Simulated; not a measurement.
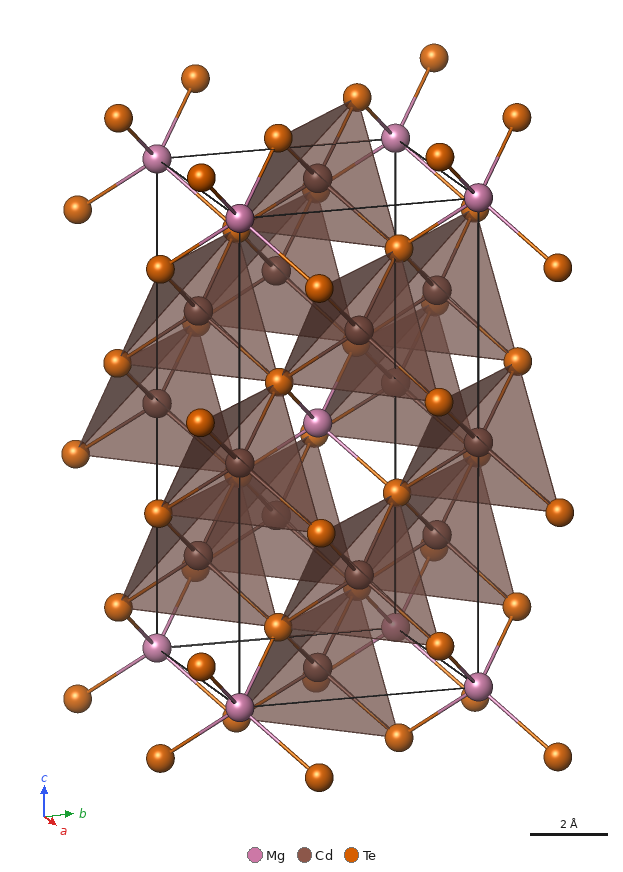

The image is a polyhedral drawing of a crystal, viewed slightly off an axis. One conventional unit cell is framed, with atoms on its boundary repeated. A few atoms beyond the faces are included. Cell: a = 6.59 Å, b = 6.59 Å, c = 13.18 Å, α = 90.00°, β = 90.00°, γ = 90.00°.

Provenance: a structure type filled with these elements by a generator (whether the compound takes this form wasn't checked). Earlier steps of the study, as a rule a relaxation of our own, may have changed the cell and positions, so they can lie some per cent off the listed ones. A calculation with the program used it as input.

### What is this?

Chemical formula MgCd$_{3}$Te$_{4}$. It is body-centred tetragonal, space group I-42m (No. 121). With Z = 2, the cell contains 2 Mg, 6 Cd, 8 Te. The polyhedra are CdTe4 tetrahedra; they share corners. The coordination shell of Mg holds four Te in a tetrahedral arrangement at about 2.8 Å. Each Cd atom is coordinated by four Te in a tetrahedral arrangement at about 2.9 Å. Each Te atom is coordinated by three Cd and one Mg in a tetrahedral arrangement (about 2.9 Å to Cd, 2.8 Å to Mg). The bonds build a three-dimensional framework.

Computational set-up: DFT PBE, scalar-relativistic, plane waves, PAW, E_cut = 420 eV, k-points about 0.22 Å⁻¹ apart, Gaussian smearing of 0.02 eV, no spin polarisation.

### Is it conducting or gapped at this level?

A semiconductor at this level, with a gap of 1.02 eV, direct.

### How are the electrons shared out in a Bader analysis?

Mg +1.53 e; Cd +0.53 e; Te -0.78 e.

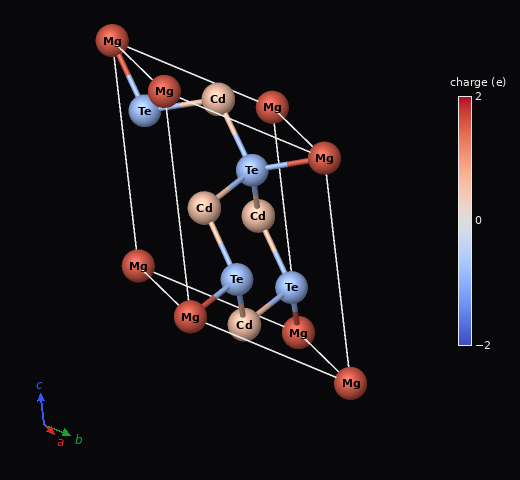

The atoms coloured by those charges. The run's cell of 8 atoms is drawn in a reduced setting, so axes and origin can differ from the first picture.

### Do the forces and the stress vanish for this geometry?

Yes. All forces vanish to within 0.01 eV/Å. The pressure is 0.0 GPa, close to zero.

The PBE single point behind this (8 atoms in its input) took 1.7 min on 4 threads of Intel Xeon Platinum 8375C (Ice Lake), with a peak memory of 2.2 GiB. The command was `dft run input.yaml --threads 4 --pin off --max-ram 8192MiB --backend cpu --events-out ev --progress --plain --runs-dir out`. The host was shared with other jobs. The program was a development build.
